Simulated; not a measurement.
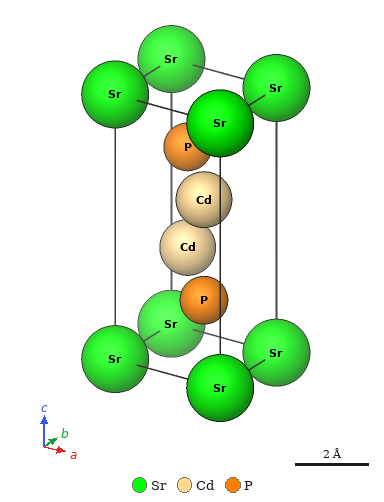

Spheres-only representation of a periodic structure, projected slightly off an axis. One conventional unit cell is framed, with atoms on its boundary repeated. Cell: a = 4.51 Å, b = 4.51 Å, c = 7.48 Å, α = 90.00°, β = 90.00°, γ = 120.00°.

The picture shows a generated cell, made by putting these elements into a known structure type (the compound may or may not exist in this form); the geometry isn't optimised. A calculation with the program used it as input.

What can be read from this drawing?

Answer. It has the composition SrCd2P2. The atoms follow space group P-3m1 (No. 164); the Bravais lattice is primitive hexagonal. The arrangement is known as CaAl₂Si₂ type. It has 5 atoms to the cell (1 Sr, 2 Cd, 2 P). Sr is linked to six P in an octahedral arrangement at about 3.2 Å. Cd is coordinated by four P in a tetrahedral arrangement at about 2.7 to 2.8 Å. P is surrounded by four Cd and three Sr (about 2.7 to 2.8 Å to Cd, 3.2 Å to Sr).

The numbers come from DFT, PAW plane waves, r2SCAN, using a cutoff energy of 500 eV, k-points about 0.23 Å⁻¹ apart, Methfessel-Paxton smearing of 0.019 eV, no spin polarisation.

Predict the gap.

Answer. A semiconductor at this level, with a gap of 0.89 eV on the k-mesh.

Predict the Bader charges.

Answer. Sr +1.49 e; Cd +0.58 e; P -1.32 e.

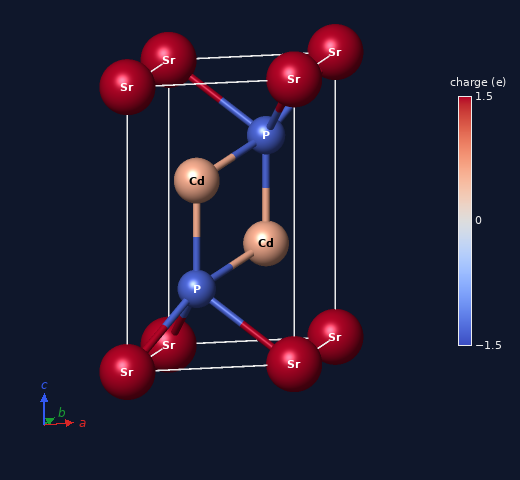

The atoms coloured by those charges. The run's cell of 5 atoms is drawn, so axes and origin can differ from the first picture.

Is the structure in equilibrium?

Answer. No. The largest force is 0.38 eV/Å, on P. The pressure is -4.8 GPa, so the cell would contract.

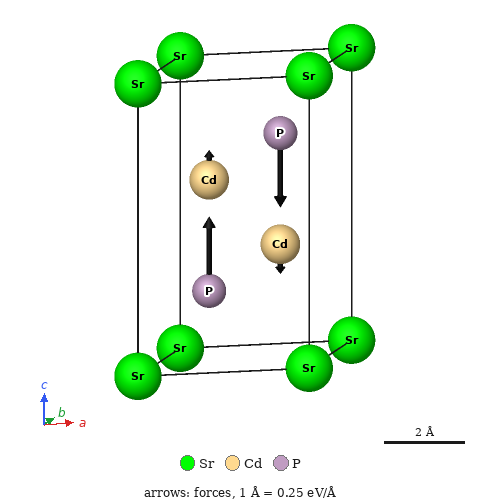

The forces as arrows. The run's cell of 5 atoms is drawn, so axes and origin can differ from the first picture.

The run behind this (5 atoms in its input) needed 60 s of wall time on one thread (processor not recorded). The program was a development build.
